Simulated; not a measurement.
Gd2TeO2: band-structure calculation (part 2 of 2)

Gd2TeO2 (I4/mmm, 5 atoms in the cell); DFT PBE, spin-orbit coupling, plane waves, PAW; cutoff 420 eV, 8×8×8 k-mesh, Gaussian smearing of 0.05 eV.

Geometry of the input (Å; fractional positions):
```
-1.9885  1.9885  6.3390
1.9885  -1.9885  6.3390
1.9885  1.9885  -6.3390
Gd 0.3387  0.3387  0.0000
Gd 0.6613  0.6613  0.0000
O  0.7500  0.2500  0.5000
O  0.2500  0.7500  0.5000
Te 0.0000  0.0000  0.0000
```

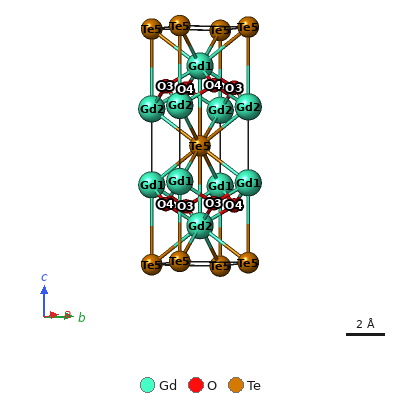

Fig. 1: The structure (ball-and-stick view of the cell 2 times as large as that of the calculation, set on its symmetry axes, seen at an oblique angle; atoms are numbered from 1 in the order of the input).

Output, continued:
```
--- Per-component energies (eV) ---
  E_band       = -218.261319
  E_kinetic    = 1339.885746
  E_local      = -6011.324212  (includes V_loc(G=0)·N_el)
  E_nonlocal   = 364.319957
  E_hartree    = 2776.224290
  E_xc         = -741.577835
  E_vxc        = -802.672365  (∫ρ·V_xc dr)
  E_paw        = -17900.508979  (= ΣΔE_a)
  E_vpaw       = -660.923537  (= ΣTr[D̂ρ^β])
  E_aug_tail   = 0.004688  (compensation charges beyond the density's cutoff)
  E_ewald      = -6638.918843
  E_smearing   = -0.000000  (= −TS)
  E_closure    = 0.000000  (closes the sum)
  Σ components = -26811.895188   (vs F -26811.895188, Δ=0.00e0)
--- Forces (eV/Å), atoms counted from 1 ---
  atom   1  Gd     0.00000000     0.00000000    -0.00006059
  atom   2  Gd     0.00000000     0.00000000     0.00006059
  atom   3  O      0.00000000    -0.00000000     0.00000000
  atom   4  O      0.00000000     0.00000000     0.00000000
  atom   5  Te     0.00000000     0.00000000    -0.00000000
  max |Σ_I F_I| component: 1.08e-18 eV/Å
--- Stress (GPa, compression-positive) ---
        0.016653       0.000000       0.000000
        0.000000       0.016653      -0.000000
        0.000000       0.000000       0.011006
  P = ⅓ Tr σ = 0.0148 GPa (0.148 kbar)
--- Band table (eV; the first three rows and the last of 59) ---
  k-point 0: bands = ["-32.4970", "-32.4372", "-29.4923", "-29.4101", "-24.5786", "-24.5785", "-24.5704", "-24.5701", "-23.1162", "-23.1162", "-23.1109", "-23.1102", "-23.1050", "-23.1049", "-12.5878", "-12.3585", "-12.1157", "-11.6660", "-8.7994", "-8.5461", "-8.5196", "-8.3999", "-7.5395", "-6.9704", "-6.7747", "-6.4107", "-5.9341", "-5.9034", "-5.4065", "-4.7938", "1.3864", "1.4384", "6.4181", "6.6078", "7.0783", "7.2738", "7.4010", "7.4150", "7.5164", "7.6453", "7.6698", "7.8208", "7.8276", "7.9379", "7.9413", "8.0445", "8.0716", "8.0761", "8.1158", "8.1562", "8.2906", "8.3579", "8.3775", "8.4825", "8.9924", "9.0587", "9.4748", "9.5731", "10.6089", "10.7206", "11.5474", "11.5653", "11.9329", "11.9607", "12.9894", "13.0155", "13.1140", "13.1250", "13.2533", "13.2604", "13.2845", "13.3588", "13.4485", "13.4533", "13.4837", "13.5209", "13.6068", "13.8550", "13.8691", "14.4691", "15.1164", "15.4581", "15.9172", "15.9559", "15.9666", "16.2732", "16.3194", "16.6914", "16.8075", "16.8817", "16.9695", "17.4586", "17.7424", "17.8840", "18.1665", "18.2477", "18.2558", "18.4822", "18.5944", "18.7650", "19.1326", "19.4648", "21.1786", "21.3215", "21.7624", "21.9444", "22.7043", "22.8146", "23.1500", "23.2415", "24.2504", "24.4928", "24.5401", "24.5557", "24.7373", "24.8075"]
  k-point 1: bands = ["-32.4903", "-32.4390", "-29.4829", "-29.4123", "-24.5784", "-24.5783", "-24.5703", "-24.5701", "-23.1159", "-23.1158", "-23.1109", "-23.1101", "-23.1048", "-23.1047", "-12.6053", "-12.4345", "-12.0679", "-11.7078", "-8.9296", "-8.7991", "-8.5636", "-8.2766", "-7.5574", "-7.1383", "-6.9992", "-6.5552", "-5.7227", "-5.4812", "-5.1798", "-4.5898", "1.4910", "1.5342", "6.6248", "6.8628", "7.1255", "7.3359", "7.3414", "7.4625", "7.5274", "7.7003", "7.7297", "7.8248", "7.8249", "7.9584", "7.9661", "8.0386", "8.0520", "8.1190", "8.1233", "8.1957", "8.2641", "8.3895", "8.4406", "8.4923", "8.7576", "9.1483", "9.2614", "9.5822", "10.3980", "10.4612", "10.9325", "11.0427", "11.2374", "11.3054", "13.0187", "13.0533", "13.1285", "13.1308", "13.2261", "13.2511", "13.2572", "13.3798", "13.4111", "13.4590", "13.5200", "13.5255", "13.6579", "13.8380", "14.4757", "15.1516", "15.4336", "15.8753", "16.0496", "16.1467", "16.2171", "16.5675", "16.6214", "16.6219", "16.7750", "16.8306", "17.0657", "17.4547", "17.4639", "17.4685", "17.5851", "18.1066", "18.3346", "18.4653", "18.9450", "19.1912", "19.2195", "19.7563", "20.1384", "20.6101", "21.2976", "21.9990", "22.7408", "23.1894", "23.5591", "24.0303", "24.2215", "24.4017", "24.6146", "24.6394", "24.9842", "25.1091"]
  k-point 2: bands = ["-32.4740", "-32.4431", "-29.4601", "-29.4176", "-24.5779", "-24.5778", "-24.5702", "-24.5699", "-23.1153", "-23.1153", "-23.1108", "-23.1100", "-23.1044", "-23.1043", "-12.6500", "-12.5694", "-12.0013", "-11.8045", "-9.1856", "-9.1260", "-8.6065", "-8.4144", "-7.5729", "-7.3256", "-7.1445", "-6.8265", "-5.2559", "-5.0529", "-4.5805", "-4.2357", "1.7828", "1.8112", "6.8663", "7.2559", "7.3338", "7.3415", "7.3873", "7.4963", "7.7216", "7.7776", "7.8353", "7.8804", "7.9302", "8.0053", "8.0456", "8.0561", "8.0811", "8.0919", "8.1151", "8.2370", "8.2801", "8.3161", "8.4791", "8.5407", "8.7054", "8.7686", "9.3063", "9.5784", "9.7009", "9.7459", "10.1711", "10.2914", "10.6095", "10.6550", "13.0323", "13.0652", "13.1591", "13.1600", "13.2306", "13.2481", "13.2629", "13.3110", "13.4073", "13.4461", "13.5508", "13.6234", "13.7258", "13.8023", "14.0614", "14.7287", "15.5780", "15.9926", "16.0570", "16.1918", "16.4255", "16.4730", "16.7030", "16.7849", "17.1294", "17.2639", "17.5824", "17.9321", "18.0697", "18.1311", "18.2831", "18.4470", "18.5805", "18.7595", "18.8522", "19.0301", "19.0579", "19.1261", "19.2925", "19.6764", "22.0702", "22.2717", "22.4604", "22.4916", "22.8930", "22.9307", "24.2545", "24.3569", "24.6334", "24.8901", "25.5536", "26.0609"]
  k-point 58: bands = ["-32.4950", "-32.4392", "-29.4896", "-29.4128", "-24.5786", "-24.5785", "-24.5704", "-24.5701", "-23.1162", "-23.1162", "-23.1109", "-23.1101", "-23.1050", "-23.1048", "-12.5837", "-12.3620", "-12.0896", "-11.6937", "-8.8065", "-8.5134", "-8.5119", "-8.3903", "-7.5729", "-7.0560", "-6.7843", "-6.4001", "-5.9342", "-5.9036", "-5.3665", "-4.7223", "1.3153", "1.3686", "7.0204", "7.0638", "7.2534", "7.2782", "7.3879", "7.4126", "7.5304", "7.6061", "7.6940", "7.8211", "7.8261", "7.9343", "7.9506", "7.9763", "8.0365", "8.1635", "8.1710", "8.1907", "8.2513", "8.3691", "8.3770", "8.4703", "9.0985", "9.1575", "9.3252", "9.4229", "9.5848", "9.6703", "11.2491", "11.2798", "11.7534", "11.8135", "13.0302", "13.0340", "13.0804", "13.1671", "13.2232", "13.2773", "13.2775", "13.4187", "13.4253", "13.4315", "13.4505", "13.5178", "13.6078", "13.6722", "13.8700", "14.1469", "14.8332", "15.2008", "15.5238", "16.0683", "16.4867", "16.6990", "17.3370", "17.3787", "17.4609", "17.5366", "17.7446", "17.7517", "18.1432", "18.2661", "18.3994", "18.6914", "18.9318", "19.0567", "19.1024", "19.4304", "19.5281", "19.8690", "20.3442", "20.9068", "21.9433", "22.1413", "22.1788", "22.3332", "22.3726", "22.6892", "22.7200", "22.9083", "23.7681", "24.3141", "25.1331", "25.2660"]
--- Löwdin populations: 5 sites ---
  site symbol       q [e]
     0     Gd     17.1750
     1     Gd     17.1750
     2      O      6.5713
     3      O      6.5713
     4     Te     16.3947
  spilling = 0.001762 (of n_electrons = 64.000000)
--- Occupation matrices: 2 shells (Löwdin-built; ε = 2.00e-2, provisional) ---
  Gd0 f_4F: site group C4v (4mm)
  Gd0 f_4F spinor Tr n = 7.1351  λ = 0.011 0.012 0.016 0.020 0.024 0.025 0.034 0.998 0.999 0.999 0.999 1.000 1.000 1.000  [7× z3 0.14 E3/2(0.57) | 7× x(x2-3y2) 0.14 E3/2(0.57)]
  Gd1 f_4F: site group C4v (4mm)
  Gd1 f_4F spinor Tr n = 7.1351  λ = 0.011 0.012 0.016 0.020 0.024 0.025 0.034 0.998 0.999 0.999 0.999 1.000 1.000 1.000  [7× z3 0.14 E3/2(0.57) | 7× x(x2-3y2) 0.14 E3/2(0.57)]
  Tr n, λ and their labels are of the run-group-symmetrised matrices; stabiliser: 16 of 32 elements of G0×{1,Θ} (closed), max defect 3.8e-15 at τ = 4.2e-3
```

Summary:

```tsv
quantity	value
outcome	converged
space group (tolerance 0.01 Å)	I4/mmm (139)
electrons treated	64
free energy	−26811.8952 eV
Fermi energy	12.496 eV
gap on the k-point mesh	0.99 eV
gap on the band path	0.98 eV
net moment of the cell	13.90 μB
integrated absolute moment	13.90 μB
pressure	0.01 GPa
largest force (length of the vector)	under 0.001 eV/Å
hardware	4 threads of AMD EPYC (Zen 5), 32 GiB of memory available, shared host
wall time	87 s (CPU time 5.8 min)
peak memory	2.6 GiB
```

Notes:

Warnings of the run: the SCF threshold is looser than advised for the printed stress. Semilocal DFT without U tends to delocalise the f electrons of such compounds and to underestimate the gap.
